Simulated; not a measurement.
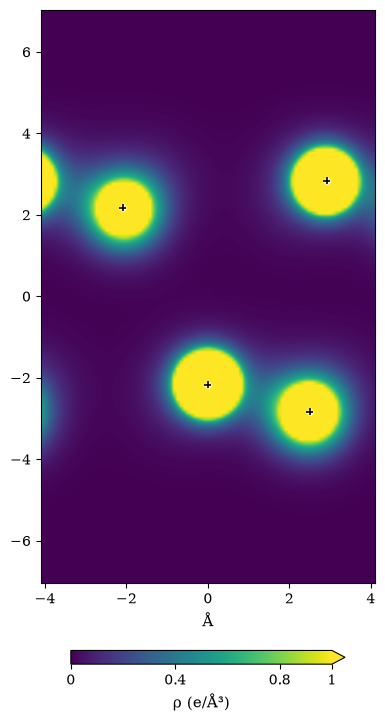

The valence pseudo-density on a plane through atoms (crosses mark nuclei in the plane).

Theory: DFT PBE+D3(BJ), scalar-relativistic, plane waves, PAW.

Candidates:
A. Si (slab), a = 3.85 Å, b = 3.85 Å, c = 18.44 Å, α = 90.00°, β = 90.00°, γ = 120.00°. PAW files of the earlier set (soft_1).
B. SiO (slab), a = 4.43 Å, b = 2.67 Å, c = 21.71 Å, α = 90.00°, β = 90.00°, γ = 90.00°. PAW files of the earlier set (soft_1).
C. InAs (slab), a = 4.34 Å, b = 4.34 Å, c = 18.84 Å, α = 90.00°, β = 90.00°, γ = 120.00°. PAW files of the earlier set (soft_1).

Question: Which system is this?

Answer: Candidate C: InAs on the (110) plane of the calculation cell, a cut from vacuum to vacuum, which holds In and As. In–As (2.59 Å): ρ is about 0.43 e/Å³ halfway.

Time and hardware: 3 timed runs behind this (PBE+D3(BJ) single point; inputs of 2 to 8 atoms) took 4.9 to 30 s of wall time each, on one thread of Arm Neoverse V1 or Arm Neoverse V2. The hosts were shared, so the times are rough. The program was a development build.
